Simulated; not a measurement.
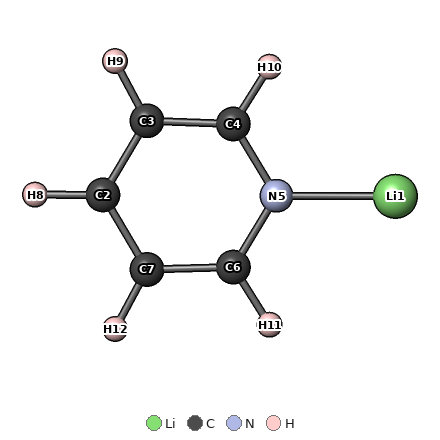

The system is C5H5LiN, charge +1; the picture shows the reference structure. The turn is about an axis along (−0.70, −0.70, 0.09) in the frame of the relaxed pair, normal to the line between the partners. Coordinates scanned: (1) distance N5···Li1; (2) turn of Li1 about N5. Grid: 15 × 15 points. At 60 points there is no value (left out of the scan, as a rule where atoms come close). Points are written as (first, second). Energies: kJ/mol, counted from the lowest grid point. Energies and slopes of some neighbouring points disagree (a jump in structure or state, or too coarse a mesh). The calculation used RKS PBE-D4/def2-SVPD.

Its coordinates:

```
atom    x (Å)    y (Å)    z (Å)
  Li   2.0312  -2.1943  -1.2532
   C  -0.9328   1.0073   0.5757
   C  -0.8910   0.7835  -0.8080
   C  -0.0006  -0.1714  -1.3071
   N   0.8261  -0.8920  -0.5100
   C   0.7790  -0.6690   0.8264
   C  -0.0812   0.2666   1.4081
   H  -1.6214   1.7508   1.0007
   H  -1.5394   1.3402  -1.4970
   H   0.0525  -0.3667  -2.3892
   H   1.4578  -1.2638   1.4569
   H  -0.0801   0.4087   2.4966
```

Range: distance N5···Li1 from 1.616 to 3.616 Å; turn of Li1 about N5 from −90.0 to 90.0°.

### What will the energy surface look like?

The lowest grid point is at (1.962 Å, 0.0°). The highest grid point, (3.228 Å, 90.0°), lies 290 kJ/mol above the lowest.

```csv
"turn of Li1 about N5 ↓, distance N5···Li1 →",1.616,1.666,1.747,1.847,1.962,2.089,2.227,2.374,2.530,2.693,2.865,3.043,3.228,3.419,3.616
90.0,–,–,–,–,–,–,–,–,–,–,–,–,290,213,181
77.1,–,–,–,–,–,–,–,–,–,–,–,259,203,176,166
64.3,–,–,–,–,–,–,–,232,199,174,158,150,148,151,152
51.4,139,122,103,89,82,80,83,89,97,106,116,124,129,138,147
38.6,68,54,40,32,31,37,47,60,75,85,96,110,122,133,142
25.7,51,37,23,15,14,20,31,45,57,70,86,100,113,125,135
12.9,45,30,14,5,4,10,21,34,46,61,77,92,106,119,130
0.0,43,28,11,1,0,6,17,30,43,58,74,90,104,117,128
−12.9,45,30,14,5,4,10,21,34,46,61,77,92,106,119,130
−25.7,51,37,23,15,14,20,31,45,57,70,86,100,113,125,135
−38.6,68,54,40,32,31,37,47,60,75,84,96,110,122,133,142
−51.4,138,122,103,89,82,80,83,89,97,106,116,124,129,138,147
−64.3,–,–,–,–,–,–,–,231,198,174,158,150,148,151,152
−77.1,–,–,–,–,–,–,–,–,–,–,–,258,202,176,166
−90.0,–,–,–,–,–,–,–,–,–,–,–,–,289,213,181
```

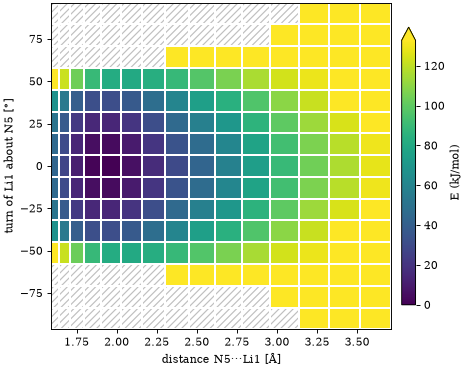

The picture shows one coloured cell a grid point, one colour for all values above the top of the scale, hatched blanks where no value was computed.

The whole map (165 points run) took 12 min on 1 thread of Intel(R) Xeon(R) 6975P-C (Granite Rapids), with other jobs on the host.
